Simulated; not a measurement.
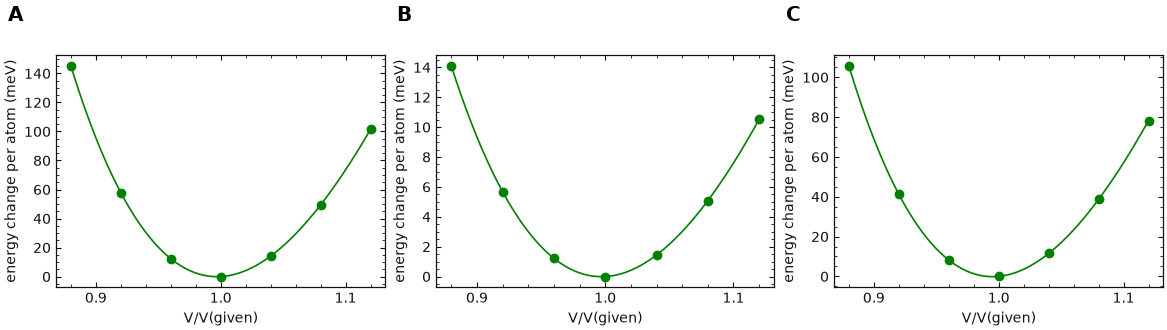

Each panel shows the energy change per atom against V/V(given) for one of these solids: Co, Pm-3m (No. 221), 12.5 Å³/atom; Fe, P6/mmm (No. 191), 10.9 Å³/atom; Na, Fm-3m (No. 225), 37.4 Å³/atom.

Calculation: plane-wave DFT, scalar-relativistic PAW made under PBE with cores redone for the functional, no dispersion; the given relaxed cell is scaled uniformly, energy at zero smearing counts from the unscaled cell, pressure at the given Fermi-Dirac smearing is positive in compression. Level: BLYP, no spin polarisation.

Match the panels to the solids.

Answer. A is Fe (energy change per atom from 0 meV to 145 meV, V0 10.82 Å³/atom, B0 246 GPa); B is Na (energy change per atom from 0.00 meV to 14.09 meV, V0 37.31 Å³/atom, B0 7.19 GPa); C is Co (energy change per atom from 0 meV to 106 meV, V0 12.43 Å³/atom, B0 161 GPa).

For Co, limits of the calculation: held non-magnetic: a magnetic state may lie lower.

For Fe, limits of the calculation: held non-magnetic: a magnetic state may lie lower.

Run times: 21 timed runs behind this (BLYP equation of state) took 0.68 to 6.4 s of wall time each (median 0.89 s), on 2 threads (processor not recorded). The program was a development build.
